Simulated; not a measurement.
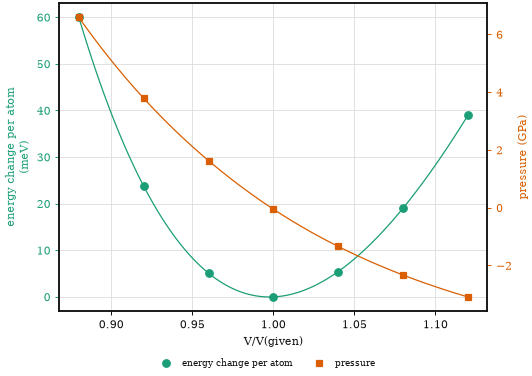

Computed with an electronic-structure code: plane-wave DFT, scalar-relativistic PAW made under PBE with cores redone for the functional, no dispersion; the given relaxed cell is scaled uniformly, energy at zero smearing counts from the unscaled cell, pressure at the given Fermi-Dirac smearing is positive in compression. Level: PBEsol, no spin polarisation.

wave cutoff 420 eV; smearing width 0.1 eV; k mesh 13×13×13.

Cell as given: a = 3.426 Å, b = 3.426 Å, c = 3.426 Å, α = 60.00°, β = 60.00°, γ = 60.00°; 1 atom.

Figure. Energy change per atom and pressure against V/V(given) for Tl, space group Fm-3m (No. 225).

V(given) is 28.43 Å³/atom.

A third-order Birch–Murnaghan fit gives V0 = 28.37 Å³/atom, B0 = 37.4 GPa and B′ = 5.3. The energy change per atom is 59.96 meV at V/V(given) 0.88 and 38.94 meV at 1.12; the lowest computed point is at V/V(given) 1.00 (0.00 meV), and no other minimum shows. The pressure falls from 6.59 GPa at V/V(given) 0.88 to −3.09 GPa at 1.12, and changes sign near 1.00.

Timing: 7 timed runs behind this (PBEsol equation of state) took 0.66 to 0.97 s of wall time each (median 0.73 s), on 2 threads of Intel Xeon Platinum 8488C (Sapphire Rapids). The hosts were shared with other jobs. The program was a development build.
